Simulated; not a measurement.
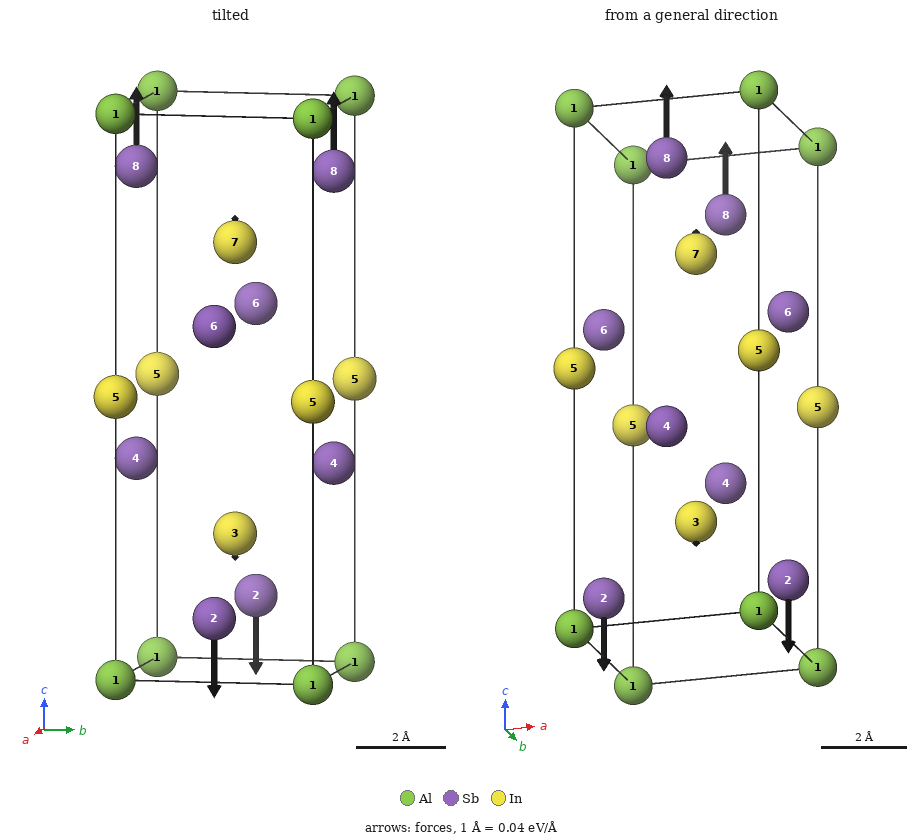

Spheres-only drawing of the structure, looking slightly off an axis and from a general direction. The edges of the simulation cell are marked. The arrows are the computed forces on the atoms.

System: AlIn3Sb4. Theory: DFT, PBE, plane waves, PAW. Numerical settings: an energy cutoff of 420 eV, k-points on a 6×6×2 grid, Fermi-Dirac smearing of 0.02 eV, no spin polarisation.

Q: Are the forces small enough to call this converged?

A: No. The atoms still feel forces of up to about 0.054 eV/Å, above a usual threshold of 0.01 to 0.03 eV/Å.

Q: On which atom is the force largest?

A: Sb2 and Sb8, about 0.054 eV/Å.

The model was built from a structure type filled with these elements by a generator (whether the compound takes this form wasn't checked). Earlier steps of the study, as a rule a relaxation of our own, may have changed the cell and positions, so they can lie some per cent off the listed ones. An electronic-structure calculation with the program was run on it.

The PBE band structure behind this (8 atoms in its input) took 9.8 s on 4 threads of Intel Xeon 6975P-C (Granite Rapids), with a peak memory of 1.2 GiB. Command: `dft run input.yaml --threads 4 --pin off --max-ram 6451MiB --backend cpu --events-out ev --progress --plain --runs-dir out`. The host was shared, and the program was a development build.
